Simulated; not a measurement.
Run report: RbDyO$_{2}$, density-of-states calculation

- system: RbDyO$_{2}$ (R-3m, 4 atoms in the cell)
- method: DFT PBE, scalar-relativistic, plane waves, PAW, no spin polarisation

It belongs to a series of runs on one base structure; here: no spin, no U: the state that is screened.

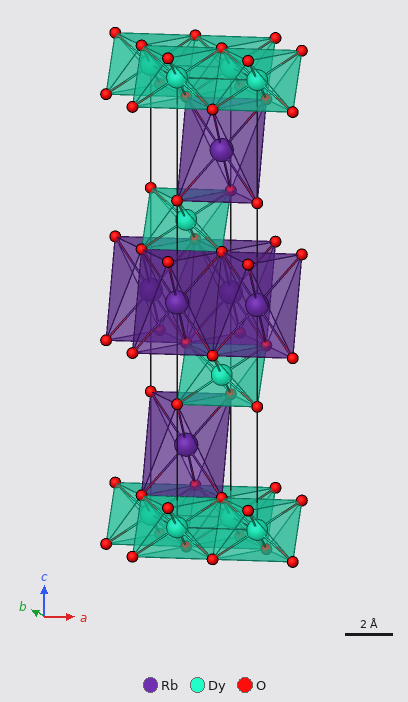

**Figure 1.** The structure as given in the input (polyhedral view of the cell 3 times as large as that of the calculation, set on its symmetry axes, seen slightly off an axis; polyhedra are completed across the faces of the cell).

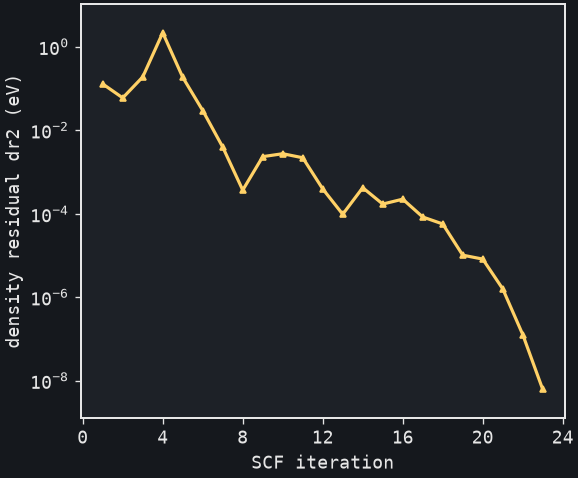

**Figure 2.** Convergence of the self-consistent field: density residual dr2 against the SCF iteration. The residual falls unevenly and jumps up by a factor of two or more 4 times on the way down.

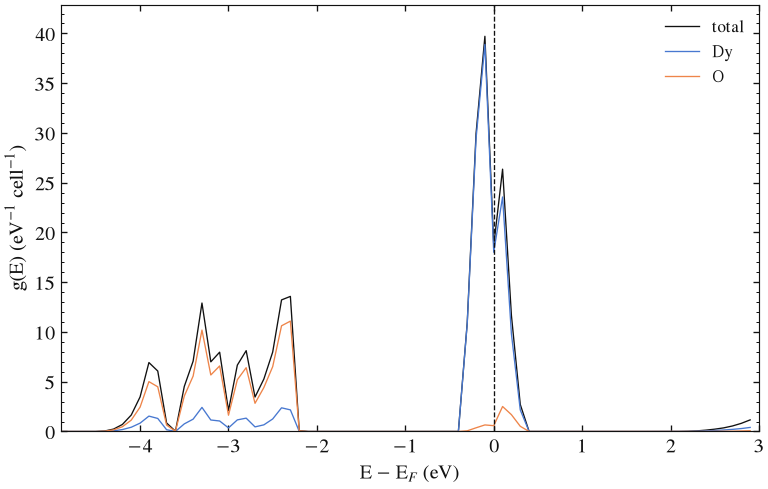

**Figure 3.** Density of states (projected on Löwdin-orthogonalised atomic shells), with energies from the Fermi level. There are states at the Fermi level: a metal at this level of theory.

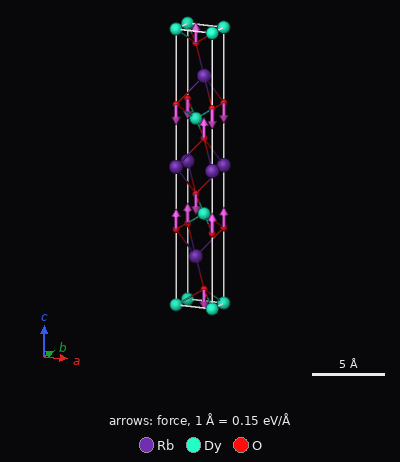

**Figure 4.** Forces on the atoms as pink arrows (ball-and-stick view of the cell 3 times as large as that of the calculation, set on its symmetry axes, seen slightly off an axis). The largest act on O3, O4 (0.22 eV/Å). Atoms are counted from 1 in the order of the input and aren't labelled in the picture. 

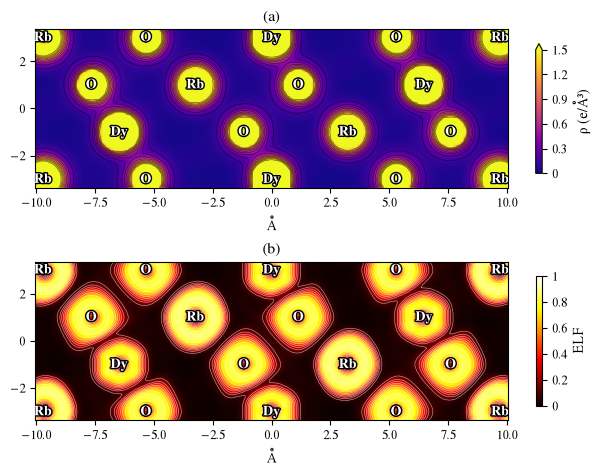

**Figure 5.** (a) valence electron density; (b) electron localisation function on the (110) plane of the conventional cell. The plane passes through Rb, Dy and O nuclei. Dy–O (2.32 Å): the density is about 0.45 e/Å³ at the midpoint; the ELF peaks at about 0.80 in the valence shell of O, 0.6 Å from its nucleus, and drops to about 0.15 between the two atoms (a polar contact without a shared pair, in a metal). Rb–O (2.89 Å): the density is about 0.13 e/Å³ at the midpoint; the ELF is about 0.05 at the midpoint; no shared pair; the contact is polar. Away from the nuclei the density in this plane falls to 0.02 e/Å³ at its lowest. The strong features right at Rb and Dy lie inside the PAW spheres (semicore, d or f shells) and say nothing about bonding. In a PAW calculation such maps are meaningful between the atoms, not at the nuclei.

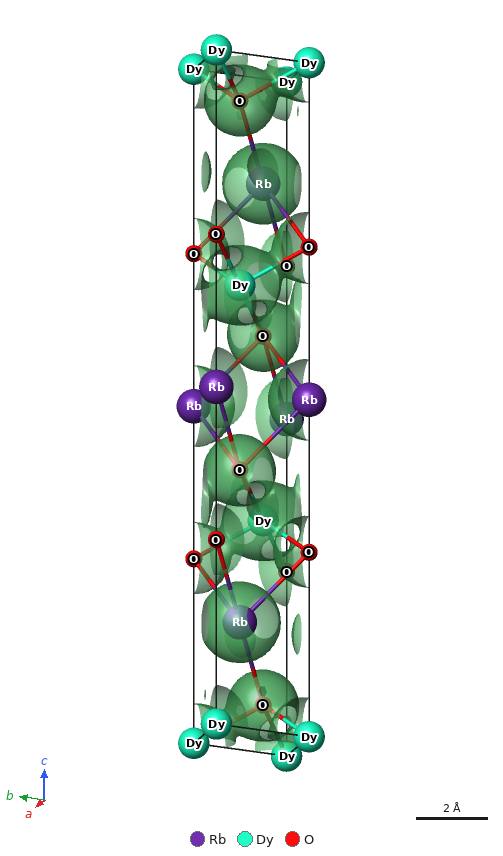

**Figure 6.** Isosurface of the valence charge density (pseudo) at 0.3 e/Å³ (green), seen at an oblique angle. Sticks mark near contacts. The outline is the cell set on symmetry axes. At this value the density is joined into sheets; it holds about 90 % of the electrons treated as valence (semicore included). It is pinched off along the Rb–O (2.89 Å) contacts. On the grid the lowest density along these lines, outside the cores, is 0.43 e/Å³ (Dy–O, 2.32 Å) and 0.12 e/Å³ (Rb–O, 2.89 Å).

The input that produced these results follows, with the program's output.

## The input
```yaml
crystal:
  lattice:
    - [1.7389856485, 1.0040038323, 6.4742277622]
    - [-1.7389856485, 1.0040038323, 6.4742277622]
    - [0.0, -2.0080076646, 6.4742277622]
  atoms:
    - { symbol: Rb, position: [0.5, 0.5, 0.5] }
    - { symbol: Dy, position: [0.0, 0.0, 0.0] }
    - { symbol: O, position: [0.2736240671, 0.2736240671, 0.2736240671] }
    - { symbol: O, position: [0.7263759329, 0.7263759329, 0.7263759329] }
basis:
  ecutwfc: 420
  ecutrho_ratio: 4
kpoints:
  mp_grid: { grid: [4, 4, 4] }
hamiltonian:
  xc: pbe
scf:
  occupations: { method: gaussian, width: 0.05 }
  n_extra_bands: 21
output:
  forces: true
  stress: true
  eigenvalues: true
  populations: true
  hubbard: { sites: [{ species: Dy, l: f }] }
  dos: { projected: true, de: 0.02 }
  write_density: true
  write_potential: true
  elf: true
  volumetric_format: npy
```

Launched with:
```bash
dft run input.yaml --threads 4 --pin off --max-ram 6144MiB --backend cpu --events-out ev --progress --plain --runs-dir out
```

## The program's output
```
basis.fft_grid_basis auto: the FFT boxes are laid along the combinations [[1, -1, 0], [0, 1, 0], [0, -1, 1]] of the cell's own vectors, 3.478, 6.778 and 3.478 Å long. The dense box has 24×48×24 points. Along the cell's own vectors, as sized, it would have 48×48×48, 4.00 times as many. Of the 12 symmetry operations that the crystal satisfies within crystal.symmetry.tolerance (time reversal apart; of a slab, those that keep its plane) the dense box along the cell's own vectors carries 12, and the one as laid loses 8 of those. basis.fft_grid_basis: typed keeps the cell's own vectors: state it where this run's energies or levels are differenced outside the engine with another run's, or held beside a run that keeps those vectors. Those combinations have planes normal to reciprocal vector 3, as the cell's own vectors have. Each planar average written beside output.write_density, output.write_potential has a row for each plane of the box: 24. The volumetric files lie along those combinations, not along the cell's own vectors: a cube or XSF file states them, and fields.json those of NumPy files.
Dy: projections on atomic orbitals take those of the free atom [Kr 4d10] 4f10 5s2 5p6 5d0 6s2, of charge +0.00 (hamiltonian.pseudopotentials.projection_atoms); the dataset's partial waves leave at most 3.1e-4 of an orbital's norm unspanned inside its sphere
scf.n_extra_bands = 21 over 21 filled bands (N_el = 41.0): the run solves 42 bands
Engine: dft, x86_64-unknown-linux-gnu
Pseudopotentials: kind: paw
Pseudopotential: Rb, paw, valence charge 9, recommended cutoff 420 eV (normal), Rb.paw
Pseudopotential: Dy, paw, valence charge 20, recommended cutoff 420 eV (normal), Dy.paw
Pseudopotential: O, paw, valence charge 6, recommended cutoff 420 eV (normal), O.paw
Functional definition: PBE
  parameter kappa = 0.804
  parameter beta = 0.06672455060314922
  exchange = pbe_x(kappa = kappa, mu = beta*pi^2/3)
  correlation = pbe_c(beta = beta)
Crystal: 4 atoms, lattice volume = 67.822 Å³
Basis set: ecut = 420 eV, 1311 PW (Γ), FFT grids on a1−a2, a2, −a2+a3, exchange–correlation on 48×96×48 points (8 copies of the dense FFT grid, shifted against one another)
Bands: 42, of which v1, the nominal top of the filled ones, is band 21 counted from 1 (20 counted from 0)
Symmetry: 12 space group operations
Space group: R-3m (ITA 166), of the structure as read, at distance tolerance 4.1e-5 Å
k-points: 13 of 64
Non-local potential: Rb, projectors of the file, l = 0: 3, l = 1: 2, l = 2: 2
Non-local potential: Dy, projectors of the file, l = 0: 3, l = 1: 2, l = 2: 2, l = 3: 3
Non-local potential: O, projectors of the file, l = 0: 2, l = 1: 2, l = 2: 1
PAW form: soft (Blöchl's): semilocal exchange-correlation on the pseudo side does not see the compensation charge
PAW one-centre angular grid: Rb, 110 points (default); XC on 64 Gauss nodes
PAW one-centre angular grid: Dy, 590 points (default); XC on 64 Gauss nodes
PAW one-centre angular grid: O, 110 points (default); XC on 64 Gauss nodes
Initial density: superposition of atomic densities (neutral atoms: chi_scale 0, normalization atom), corrected by the library's trained network
Initial wavefunctions: pseudopotential atomic-orbital guess
Functional: x = pbe(κ = 0.804, μ = 0.2195149727645171), c = pbe(β = 0.06672455060314922)
SCF iter   1: F=—  HF=-15008.392777 eV  |F-HF|=—  |Δ(HF+E_count)|=         —  Δρ=1.51e-2  dr2=1.29e-1  ethr=1.77e-3  ⟨swp⟩=6.6  Hψ=2948  notcnv=0  defer=92
preconditioner: auto → LDOS  [metal: Δε(μ)=0.005 eV  Ē_g=18.432 eV  σ=0.050 eV  W_gap=0.05  n_scr=22 (ndim 8)  ℏωp=28.2 eV  f_vac=0.027  D(μ)=35.31/eV (n_scr^D=1046)  β→1.0]
SCF iter   2: F=—  HF=-15008.470840 eV  |F-HF|=—  |Δ(HF+E_count)|=   7.81e-2  Δρ=2.02e-2  dr2=5.98e-2  ethr=3.15e-4  ⟨swp⟩=2.0  Hψ=736  notcnv=0  defer=170
SCF iter   3: F=—  HF=-15008.568515 eV  |F-HF|=—  |Δ(HF+E_count)|=   9.77e-2  Δρ=3.52e-2  dr2=1.90e-1  ethr=1.46e-4  ⟨swp⟩=2.4  Hψ=547  notcnv=0  defer=172
SCF iter   4: F=—  HF=-15008.817863 eV  |F-HF|=—  |Δ(HF+E_count)|=   2.49e-1  Δρ=1.10e-1  dr2=2.18e0  ethr=1.46e-4  ⟨swp⟩=2.2  Hψ=800  notcnv=0  defer=172  recentre
SCF iter   5: F=—  HF=-15008.484949 eV  |F-HF|=—  |Δ(HF+E_count)|=   3.33e-1  Δρ=3.26e-2  dr2=1.86e-1  ethr=1.46e-4  ⟨swp⟩=2.1  Hψ=942  notcnv=0  defer=177
SCF iter   6: F=—  HF=-15008.435634 eV  |F-HF|=—  |Δ(HF+E_count)|=   4.93e-2  Δρ=1.08e-2  dr2=2.98e-2  ethr=1.46e-4  ⟨swp⟩=1.8  Hψ=382  notcnv=0  defer=177
SCF iter   7: F=—  HF=-15008.435622 eV  |F-HF|=—  |Δ(HF+E_count)|=   1.16e-5  Δρ=3.11e-3  dr2=3.96e-3  ethr=7.27e-5  ⟨swp⟩=1.7  Hψ=371  notcnv=0  defer=177
SCF iter   8: F=—  HF=-15008.437034 eV  |F-HF|=—  |Δ(HF+E_count)|=   1.41e-3  Δρ=1.61e-3  dr2=3.69e-4  ethr=9.66e-6  ⟨swp⟩=1.0  Hψ=359  notcnv=0  defer=177
SCF iter   9: F=—  HF=-15008.437368 eV  |F-HF|=—  |Δ(HF+E_count)|=   3.35e-4  Δρ=2.40e-3  dr2=2.34e-3  ethr=9.00e-7  ⟨swp⟩=2.0  Hψ=705  notcnv=0  defer=177
SCF iter  10: F=—  HF=-15008.437341 eV  |F-HF|=—  |Δ(HF+E_count)|=   2.73e-5  Δρ=2.62e-3  dr2=2.75e-3  ethr=9.00e-7  ⟨swp⟩=1.1  Hψ=438  notcnv=0  defer=178
SCF iter  11: F=—  HF=-15008.437243 eV  |F-HF|=—  |Δ(HF+E_count)|=   9.80e-5  Δρ=2.47e-3  dr2=2.20e-3  ethr=9.00e-7  ⟨swp⟩=1.0  Hψ=361  notcnv=0  defer=178
SCF iter  12: F=—  HF=-15008.437929 eV  |F-HF|=—  |Δ(HF+E_count)|=   6.86e-4  Δρ=1.33e-3  dr2=3.94e-4  ethr=9.00e-7  ⟨swp⟩=2.7  Hψ=573  notcnv=0  defer=178
SCF iter  13: F=—  HF=-15008.437948 eV  |F-HF|=—  |Δ(HF+E_count)|=   1.90e-5  Δρ=5.25e-4  dr2=9.74e-5  ethr=9.00e-7  ⟨swp⟩=1.1  Hψ=470  notcnv=0  defer=175
SCF iter  14: F=—  HF=-15008.437995 eV  |F-HF|=—  |Δ(HF+E_count)|=   4.68e-5  Δρ=1.09e-3  dr2=4.22e-4  ethr=2.38e-7  ⟨swp⟩=2.3  Hψ=500  notcnv=0  defer=175  recentre
SCF iter  15: F=—  HF=-15008.437943 eV  |F-HF|=—  |Δ(HF+E_count)|=   5.17e-5  Δρ=5.48e-4  dr2=1.71e-4  ethr=2.38e-7  ⟨swp⟩=1.2  Hψ=367  notcnv=0  defer=175
SCF iter  16: F=—  HF=-15008.437952 eV  |F-HF|=—  |Δ(HF+E_count)|=   9.01e-6  Δρ=8.91e-4  dr2=2.24e-4  ethr=2.38e-7  ⟨swp⟩=1.0  Hψ=364  notcnv=0  defer=175  recentre
SCF iter  17: F=—  HF=-15008.437928 eV  |F-HF|=—  |Δ(HF+E_count)|=   2.46e-5  Δρ=3.78e-4  dr2=8.38e-5  ethr=2.38e-7  ⟨swp⟩=1.0  Hψ=364  notcnv=0  defer=175
SCF iter  18: F=—  HF=-15008.437938 eV  |F-HF|=—  |Δ(HF+E_count)|=   1.05e-5  Δρ=3.03e-4  dr2=5.70e-5  ethr=2.04e-7  ⟨swp⟩=1.0  Hψ=364  notcnv=0  defer=175
SCF iter  19: F=—  HF=-15008.437937 eV  |F-HF|=—  |Δ(HF+E_count)|=   1.70e-6  Δρ=1.63e-4  dr2=1.02e-5  ethr=1.39e-7  ⟨swp⟩=1.0  Hψ=364  notcnv=0  defer=175
SCF iter  20: F=—  HF=-15008.437931 eV  |F-HF|=—  |Δ(HF+E_count)|=   5.20e-6  Δρ=1.74e-4  dr2=8.21e-6  ethr=2.48e-8  ⟨swp⟩=1.0  Hψ=384  notcnv=0  defer=175
SCF iter  21: F=—  HF=-15008.437930 eV  |F-HF|=—  |Δ(HF+E_count)|=   1.22e-6  Δρ=7.07e-5  dr2=1.59e-6  ethr=2.00e-8  ⟨swp⟩=1.0  Hψ=364  notcnv=0  defer=175
SCF iter  22: F=—  HF=-15008.437930 eV  |F-HF|=—  |Δ(HF+E_count)|=   2.34e-7  Δρ=1.89e-5  dr2=1.28e-7  ethr=3.89e-9  ⟨swp⟩=2.0  Hψ=419  notcnv=0  defer=175
SCF iter  23: F=-15008.437930 eV  HF=-15008.437930 eV  |F-HF|=1.12e-8  |Δ(HF+E_count)|=   1.90e-8  Δρ=4.91e-6  dr2=6.20e-9  ethr=2.44e-10  ⟨swp⟩=17.3  Hψ=4405  notcnv=0
SCF 1 converged in 23 iterations: F = -15008.437930 eV  dr2 = 6.20e-9
  greatest PAW one-centre occupation: 0.995 electrons in one spin orbital (limit 2), on the Dy atom at site 1 (counted from 0), in its partial waves of l = 0
SCF converged after 23 iterations
Free energy (F): -15008.437930 eV
Harris-Foulkes:  -15008.437930 eV  (|F-HF|=1.12e-8)
Internal energy: -15008.411926 eV  (E = F + TS)
E sigma→0 (E₀):  -15008.424928 eV
Entropy (-TS):   -0.026004 eV (-6.501 meV/atom)
Fermi energy:    10.679644 eV
--- Per-component energies (eV) ---
  E_band       = -4.147724
  E_kinetic    = 918.754587
  E_local      = -5317.541419  (includes V_loc(G=0)·N_el)
  E_nonlocal   = 1040.185944
  E_hartree    = 2166.588251
  E_xc         = -466.635695
  E_vxc        = -542.703260  (∫ρ·V_xc dr)
  E_paw        = -9838.560823  (= ΣΔE_a)
  E_vpaw       = -436.022576  (= ΣTr[D̂ρ^β])
  E_aug_tail   = 0.004789  (compensation charges beyond the density's cutoff)
  E_ewald      = -3511.207560
  E_smearing   = -0.026004  (= −TS)
  E_closure    = 0.000000  (closes the sum)
  Σ components = -15008.437930   (vs F -15008.437930, Δ=0.00e0)
--- Forces (eV/Å), atoms counted from 1 ---
  atom   1  Rb     0.00000000     0.00000000     0.00000000
  atom   2  Dy     0.00000000    -0.00000000     0.00000000
  atom   3  O      0.00000000     0.00000000     0.22332679
  atom   4  O     -0.00000000    -0.00000000    -0.22332679
  max |Σ_I F_I| component: 2.10e-30 eV/Å
--- Stress (GPa, compression-positive) ---
        1.142515       0.000000      -0.000000
        0.000000       1.142515       0.000000
       -0.000000       0.000000       1.204512
  P = ⅓ Tr σ = 1.1632 GPa (11.632 kbar)
--- Band table (eV; the first three rows and the last of 13) ---
  k-point 0: bands = ["-33.7613", "-16.8301", "-10.6210", "-9.5730", "-9.5730", "-6.7941", "-5.5922", "-0.6509", "-0.1454", "-0.1454", "6.4257", "7.1160", "7.1160", "8.2789", "8.3705", "8.3705", "10.5081", "10.5081", "10.5393", "10.5996", "10.9893", "11.0357", "11.0357", "12.8712", "14.6573", "15.7997", "15.7997", "16.7609", "17.6355", "17.6355", "17.9887", "19.1685", "19.1685", "21.7411", "21.7411", "21.7492", "23.3938", "24.3499", "25.6758", "25.6758", "29.7440", "29.7440"]
  k-point 1: bands = ["-33.7288", "-16.7035", "-10.4888", "-10.2744", "-9.6766", "-6.2210", "-5.8048", "-1.0197", "-0.6142", "-0.3484", "6.8898", "7.2072", "7.3919", "7.7483", "8.2599", "8.3615", "10.4592", "10.5053", "10.5507", "10.6206", "10.7241", "10.8531", "10.8643", "14.3155", "14.7036", "15.9267", "16.5525", "16.6339", "17.1010", "17.9116", "19.2071", "19.2947", "19.8783", "21.1927", "22.2025", "22.9974", "25.0439", "25.4763", "27.5269", "27.6821", "29.2377", "30.0680"]
  k-point 2: bands = ["-33.6960", "-16.5711", "-11.0506", "-9.9680", "-9.7773", "-6.6984", "-5.2662", "-1.7734", "-0.5819", "-0.5392", "6.6283", "7.5455", "7.7252", "7.9358", "7.9713", "8.2440", "10.3819", "10.4509", "10.5090", "10.5577", "10.7029", "10.7905", "10.7913", "13.8148", "14.3133", "16.5581", "16.7124", "18.0061", "18.5404", "18.9321", "19.6068", "20.8035", "20.8096", "22.6656", "23.1397", "23.4799", "25.1793", "25.3210", "25.8846", "26.4562", "26.9505", "27.8023"]
  k-point 12: bands = ["-33.7613", "-16.8323", "-10.5933", "-9.5730", "-9.5730", "-6.9173", "-5.4816", "-0.6821", "-0.1461", "-0.1461", "6.8906", "7.1674", "7.1674", "7.6471", "8.3030", "8.3030", "10.5056", "10.5056", "10.5393", "10.5796", "10.8827", "11.0143", "11.0143", "13.5527", "15.0918", "16.1109", "16.1109", "16.3227", "16.7910", "17.3536", "17.3536", "19.8446", "19.8446", "20.3013", "20.3013", "23.4488", "24.0455", "24.6430", "27.8768", "28.7687", "28.7687", "29.0788"]
--- Löwdin populations: 4 sites ---
  site symbol       q [e]
     0     Rb      8.0749
     1     Dy     19.5322
     2      O      6.6199
     3      O      6.6199
  spilling = 0.003733 (of n_electrons = 41.000000)
--- Occupation matrices: 1 shell (Löwdin-built; ε = 2.00e-2, provisional) ---
  Dy1 f_4F: site group D3d (-3m)
  Dy1 f_4F -      Tr n = 4.7689  λ = 0.325 0.489 0.578 0.578 0.928 0.935 0.935  [z3 0.85 A2u(1.00) | y(3x2-y2) 0.85 A2u(1.00) | 2× z(x2-y2) 0.50 Eu(1.00) | 3× x(x2-3y2) 0.33 Eu(0.67)]
  Tr n, λ and their labels are of the run-group-symmetrised matrices; stabiliser: 24 of 24 elements of G0×{1,Θ} (closed), max defect 3.6e-15 at τ = 4.2e-3
```

## File populations.tsv
```
# site	symbol	l	j	q
# orbitals = lowdin
# n_electrons = 41.000000
# spilling = 0.003733
# projection_atom_Dy: [Kr 4d10] 4f10 5s2 5p6 5d0 6s2
0	Rb	0_4S	-	1.875926
0	Rb	0_5S	-	0.277854
0	Rb	1_4P	-	5.921086
1	Dy	0_5S	-	1.898096
1	Dy	0_6S	-	0.345209
1	Dy	1_5P	-	5.960362
1	Dy	2_5D	-	1.790810
1	Dy	3_4F	-	9.537728
2	O	0_2S	-	1.704198
2	O	1_2P	-	4.915735
3	O	0_2S	-	1.704198
3	O	1_2P	-	4.915735
```

## Results in brief

| quantity | value |
| --- | --- |
| outcome | converged |
| space group (tolerance 0.01 Å) | R-3m (166) |
| electrons treated | 41 |
| free energy | −15008.4379 eV |
| Fermi energy | 10.680 eV |
| gap on the k-point mesh | none (metallic) |
| pressure | 1.16 GPa |
| largest force (length of the vector) | 0.223 eV/Å |
| hardware | 4 threads of AMD EPYC (Zen 5), 128 GiB of memory available, shared host |
| wall time | 0.92 s (CPU time 2.2 s) |
| peak memory | 0.44 GiB |

## Notes

The f shell of Dy is treated without spin polarisation, U or a localised state, so a metallic result may be an artefact of the set-up. The k-point mesh is coarse for a cell of this size, so the results may not be converged.
